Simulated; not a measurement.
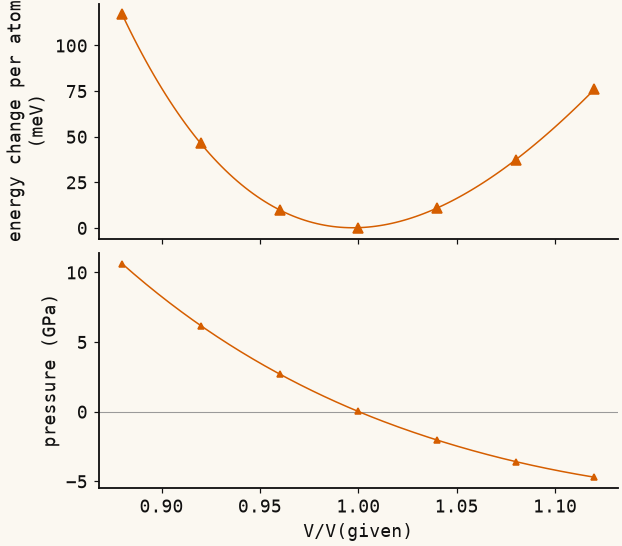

The picture above shows the energy change per atom and pressure against V/V(given) for La, space group Fd-3m (No. 227).

Starting cell:
```
La
1.0
     0.00000    3.25850    3.25850
     3.25850    0.00000    3.25850
     3.25850    3.25850    0.00000
La
2
Direct
  0.12500 0.12500 0.12500
  0.87500 0.87500 0.87500
```

How it was computed, with an electronic-structure code: plane-wave DFT, scalar-relativistic PAW made under PBE with cores redone for the functional, no dispersion; the given relaxed cell is scaled uniformly, energy at zero smearing counts from the unscaled cell, pressure at the given Fermi-Dirac smearing is positive in compression. Level: LDA, no spin polarisation.

```csv
setting,value
wave cutoff,420 eV
smearing width,0.1 eV
k mesh,10×10×10
```

V(given) is 34.60 Å³/atom.

Give the fitted equation-of-state parameters.

Answer. A third-order Birch–Murnaghan fit gives V0 = 34.50 Å³/atom, B0 = 59.9 GPa and B′ = 5.5.

Read off the course of the pressure.

Answer. It falls from 10.62 GPa at V/V(given) 0.88 to −4.71 GPa at 1.12, and changes sign near 1.00.

Time and hardware: 7 timed runs behind this (inputs of 2 atoms) took 3.5 to 6.2 s of wall time each (median 3.8 s), on 2 threads (processor not recorded). The program was a development build.
